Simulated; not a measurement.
System: Os (space group P6/mmm).

How it was computed, with an electronic-structure code: plane-wave DFT, scalar-relativistic PAW made under PBE with cores redone for the functional, no dispersion; the given relaxed cell is scaled uniformly, energy at zero smearing counts from the unscaled cell, pressure at the given Fermi-Dirac smearing is positive in compression. All runs: no spin polarisation.

- smearing width: 0.1 eV
- k mesh: 10×10×13

Settings that differ: r2SCAN: wave cutoff 500 eV; PBE: wave cutoff 420 eV; V(given) differs: r2SCAN 14.41 Å³/atom, PBE 14.69 Å³/atom.

What does the calculation give for the energy change per atom against V/V(given), with one curve for each functional? The cases: r2SCAN; PBE.

The fitted equilibrium volumes, smallest first, are r2SCAN 14.40, PBE 14.67 Å³/atom. The fitted bulk moduli, smallest first, are PBE 371, r2SCAN 400 GPa.

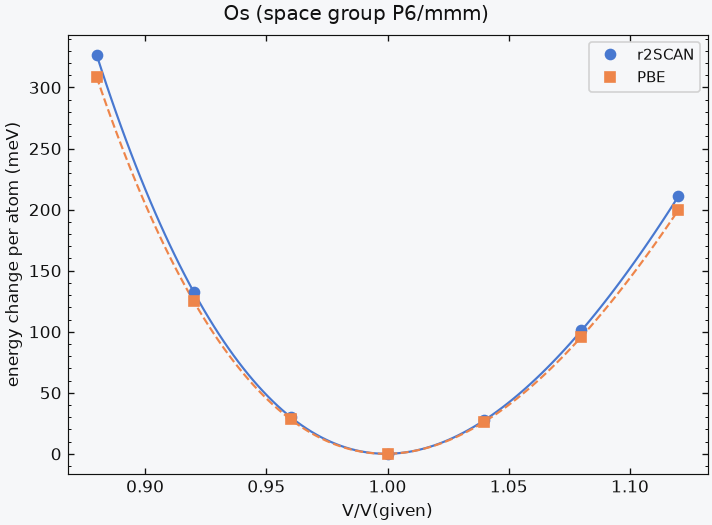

Run times: 14 timed runs behind this (inputs of 3 atoms) needed 7 to 33 s of wall time each (median 14 s), on one thread of Intel Xeon Platinum 8259CL (Skylake/Cascade Lake). The hosts were shared with other jobs. The program was a development build.
